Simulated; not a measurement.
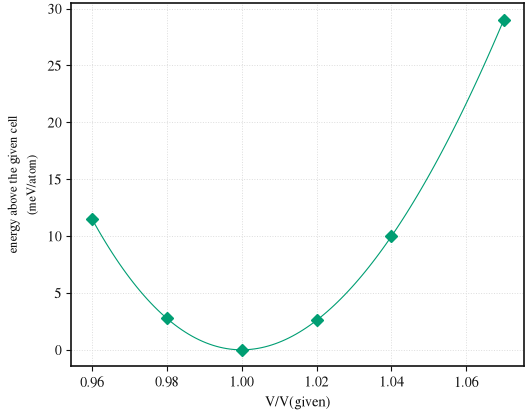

The picture above shows the energy above the given cell against V/V(given) for LaS, space group Fm-3m (No. 225) (cell built by us, not taken from a database).

Starting cell:
```
CELL_PARAMETERS angstrom
0.00000 2.94430 2.94430
2.94430 0.00000 2.94430
2.94430 2.94430 0.00000
ATOMIC_POSITIONS crystal
La 0.50000 0.50000 0.50000
S 0.00000 0.00000 0.00000
```

Method: plane-wave density functional theory, PAW datasets, Gaussian smearing 0.05 eV: equation of state, the given cell scaled in volume with shape and atoms relaxed at each volume (as far as symmetry leaves them free); third-order Birch-Murnaghan fit. Level: r2SCAN, no spin polarisation.

PAW set soft_2; wave cutoff 500 eV; k mesh 10×10×10; symmetry use detected.

V(given) is 25.52 Å³/atom.

This calculation gives: equilibrium volume 25.52 Å³/atom and bulk modulus 84.1 GPa.

Now S is replaced by Te on all its sites, which gives LaTe in the same structure. Predict the effect.

The equilibrium volume rises from 25.52 to 34.24 Å³/atom (+34 %) and the bulk modulus falls from 84.1 to 57.7 GPa (−31 %).

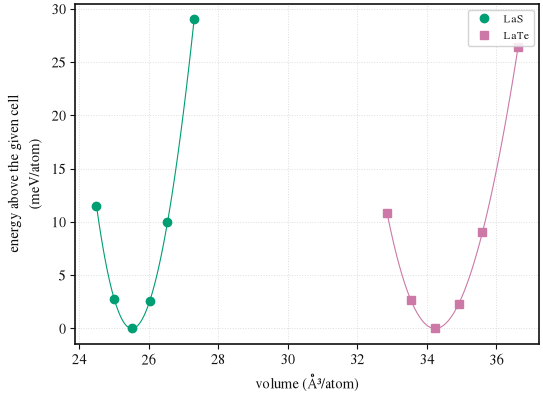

The two results together.

V0 and the bulk modulus come from third-order Birch–Murnaghan fits.

Timing: 12 of the runs behind this (r2SCAN single point; inputs of 2 atoms) needed 1.4 to 10 s of wall time each (median 2.5 s), on 2 threads of Intel Xeon 6975P-C (Granite Rapids). Launch command: `dft run input.yaml --threads 2 --pin off --max-ram 3072MiB --backend cpu --events-out ev --progress --plain --runs-dir out`. The hosts were shared, so the times are rough. The program was a development build.
